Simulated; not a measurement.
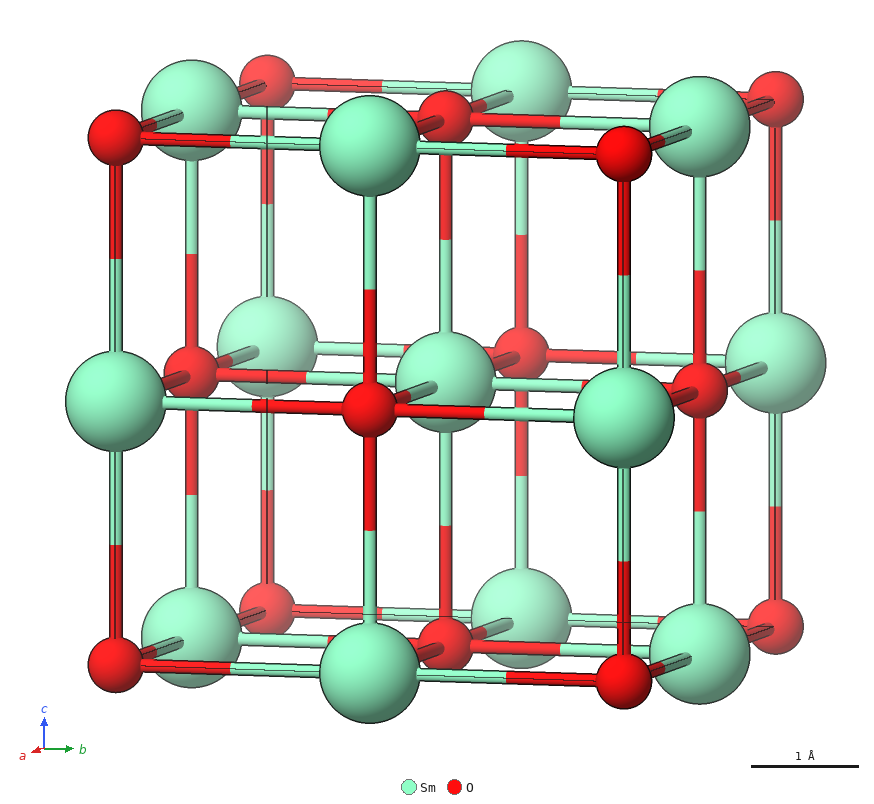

Crystal structure, ball-and-stick style, seen slightly off an axis. Thin lines show the conventional unit cell, with boundary atoms drawn in all their periodic places.

Pairs joined by sticks: O–Sm up to 3.13 Å (cut-off distances).

Q: Formula?

A: SmO. The cell holds 4 Sm, 4 O, counting shared atoms by their share.

Q: Name the space group.

A: Fm-3m (No. 225), with Sm on 4b and O on 4a.

Q: Which textbook structure type do you recognise?

A: Rock salt (NaCl type).

Q: What is the topology of the bonding, in broad terms?

A: The bonds build a three-dimensional framework.

It goes back to a structure type known for this compound. The cell was then strained or its atoms displaced on purpose. It was set up as input for a calculation with the program.
